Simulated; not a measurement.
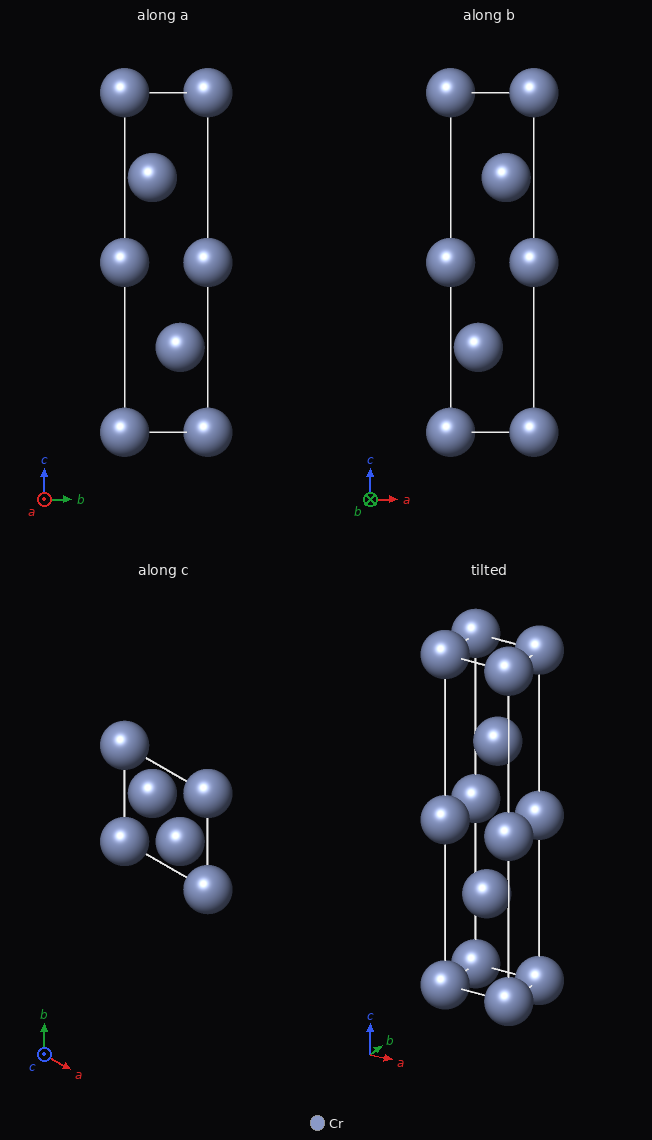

View along the a axis, along the b axis, along the c axis and slightly off an axis, drawn as a spheres-only model. Lines trace the edges of the conventional unit cell.

Lattice parameters: a = 2.543 Å, b = 2.543 Å, c = 8.978 Å, α = 90.00°, β = 90.00°, γ = 120.00°.

Record the structure as a table of Wyckoff sites.

Answer. Space group P6_3/mmc (No. 194).
```csv
atom,site,x,y,z
Cr,2a,0.0000,0.0000,0.0000
Cr,2c,0.3333,0.6667,0.2500
```

The initial geometry was a structure type filled with this element by a generator (whether the element takes this form wasn't checked). Earlier steps of the study may have refined or changed the cell and positions. It was run through an electronic-structure code as a DFT input.

At this level of theory the cell isn't at rest (stretched, at -8 GPa), so its distances can differ from those at equilibrium, the more so the softer the solid.

Run time: the revPBE equation of state behind this (4 atoms in its input) took 26 s (wall time) on 2 threads of Arm Neoverse V1. The host was shared with other jobs. The program was a development build.
